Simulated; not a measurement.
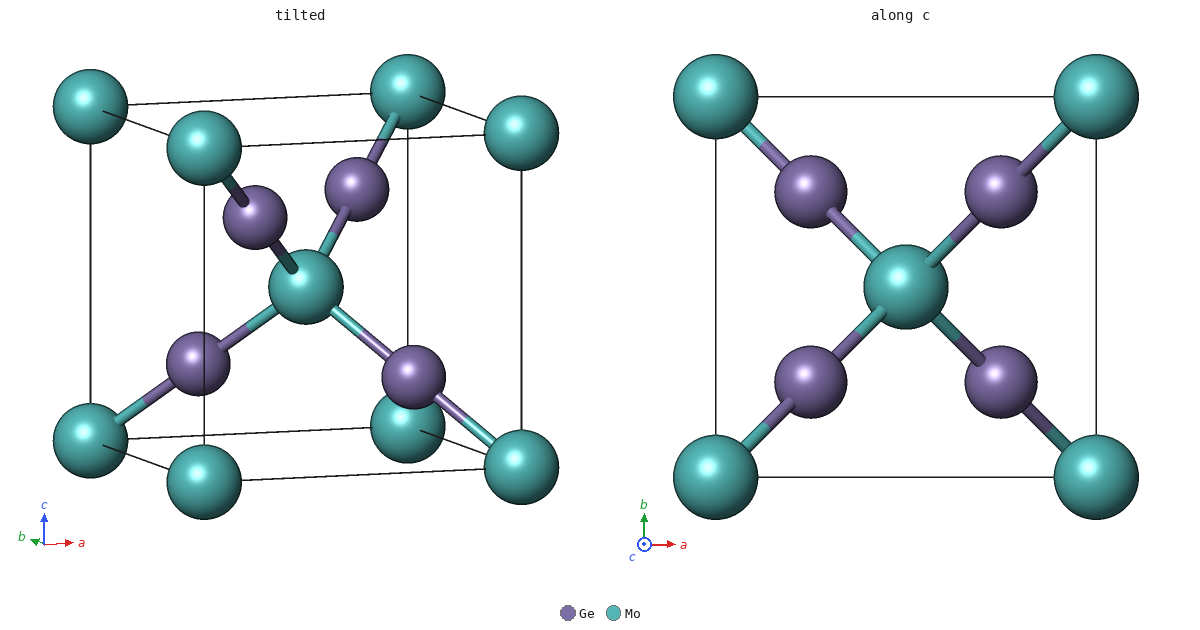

An orthographic ball-and-stick view of the structure, slightly off an axis and along the c axis. The conventional unit cell is drawn as a box. Cell: a = 5.53 Å, b = 5.53 Å, c = 5.53 Å, α = 90.00°, β = 90.00°, γ = 90.00°.

Starting structure: a random cell made by a generator, so it need not be a real form of the compound. Earlier steps of the study, as a rule a relaxation of our own, may have changed the cell and positions, so they can lie some per cent off the listed ones. The program was used for an electronic-structure calculation on it.

Question: Describe the crystal.

Answer: The stoichiometry is Ge₂Mo. The structure has Pn-3m (No. 224) symmetry and a primitive cubic lattice. In terms of structure types, this is cuprite (Cu₂O) type. Atoms per cell: 6 (4 Ge, 2 Mo). Each Ge atom is coordinated by two Mo in a linear arrangement at about 2.4 Å. About every Mo there are four Ge in a tetrahedral arrangement at about 2.4 Å. The bonds build a three-dimensional framework.

Computed with an electronic-structure code, DFT PBE, scalar-relativistic, plane waves, PAW. Settings: wavefunction cutoff 420 eV, the zone sampled with 8×8×8 points, Gaussian smearing of 0.1 eV, no spin polarisation.

Question: Is the electronic structure metallic or gapped?

Answer: No gap: in this calculation bands cross the Fermi level.

Question: State the Bader charges by element.

Answer: Ge -0.16 e; Mo +0.31 e.

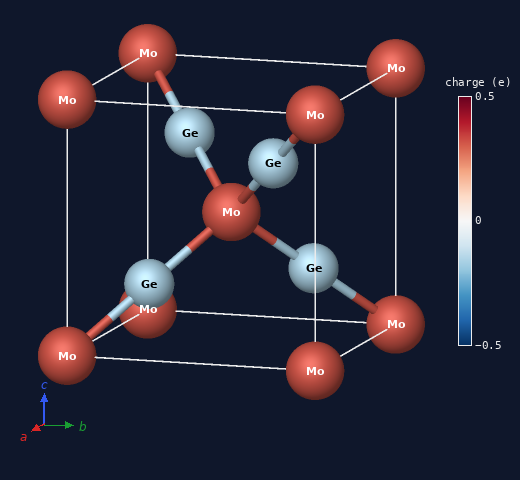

The atoms coloured by those charges. The run's cell of 6 atoms is drawn.

Question: Is this an equilibrium geometry for the method given?

Answer: Yes. All forces vanish to within 0.01 eV/Å. The pressure is 0.0 GPa, close to zero.

Cost: the PBE single point behind this (6 atoms in its input) needed 2 min (wall time) on one thread of Intel Xeon at 2.8 GHz (Skylake/Cascade Lake), with a peak memory of 0.8 GiB. Launch command: `dft run input.yaml --threads 1 --pin off --max-ram 2560MiB --backend cpu --events-out ev --progress --plain --runs-dir out`. The host was shared, so the time is rough. The program was a development build.
